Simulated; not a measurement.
System: ThP, space group Fm-3m (No. 225) (cell built by us, not taken from a database).

Starting cell:
```
Th P
1.0
     2.05003    1.18358    3.35230
    -2.05003    1.18358    3.35230
     0.00000   -2.36717    3.35230
Th P
1 1
Direct
  0.50000 0.50000 0.50000
  0.00000 0.00000 0.00000
```

Computed with an electronic-structure code: plane-wave density functional theory, PAW datasets, Gaussian smearing 0.05 eV: equation of state, the given cell scaled in volume with shape and atoms relaxed at each volume (as far as symmetry leaves them free); third-order Birch-Murnaghan fit. Level: PBEsol, no spin polarisation.

- PAW set: soft_2
- wave cutoff: 420 eV
- k mesh: 10×10×10

V(given) is 24.40 Å³/atom.

Describe the result: the energy above the given cell and pressure against V/V(given). The V/V(given) takes the values 0.96, 0.98, 1.00, 1.02, 1.04.

A third-order Birch–Murnaghan fit gives V0 = 24.40 Å³/atom, B0 = 121 GPa and B′ = 4.2. The energy above the given cell is 15.74 meV/atom at V/V(given) 0.96 and 13.75 meV/atom at 1.04; the lowest computed point is at V/V(given) 1.00 (0.00 meV/atom). The pressure falls from 5.367 GPa at V/V(given) 0.96 to −4.358 GPa at 1.04, and changes sign near 1.00. The solid is metallic at every point.

```json
{"V/V(given)": "0.96", "energy above the given cell (meV/atom)": "15.74", "pressure (GPa)": "5.367"}
{"V/V(given)": "0.98", "energy above the given cell (meV/atom)": "3.79", "pressure (GPa)": "2.544"}
{"V/V(given)": "1.00", "energy above the given cell (meV/atom)": "0.00", "pressure (GPa)": "0.000"}
{"V/V(given)": "1.02", "energy above the given cell (meV/atom)": "3.57", "pressure (GPa)": "-2.293"}
{"V/V(given)": "1.04", "energy above the given cell (meV/atom)": "13.75", "pressure (GPa)": "-4.358"}
```

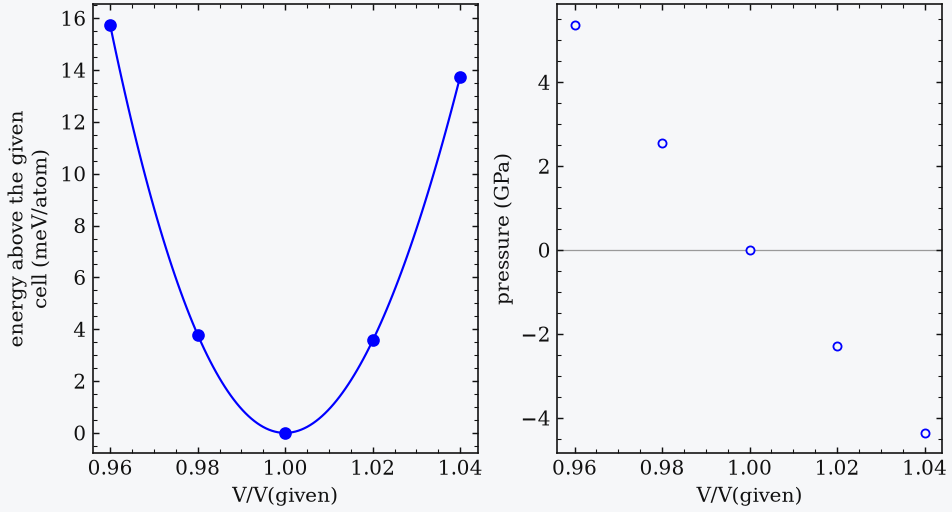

Wall time of the runs with 2 atoms in the input, where recorded: PBEsol fixed-volume relaxation (4 runs), 3 to 3.3 s each; PBEsol single point, 5.3 s. They ran on 4 threads of Arm Neoverse V1. Launch command: `dft run input.yaml --threads 4 --pin off --max-ram 4096MiB --backend cpu --events-out ev --progress --plain --runs-dir out`. This isn't a like-for-like benchmark. The hosts were shared, so the times are rough. The program was a development build.
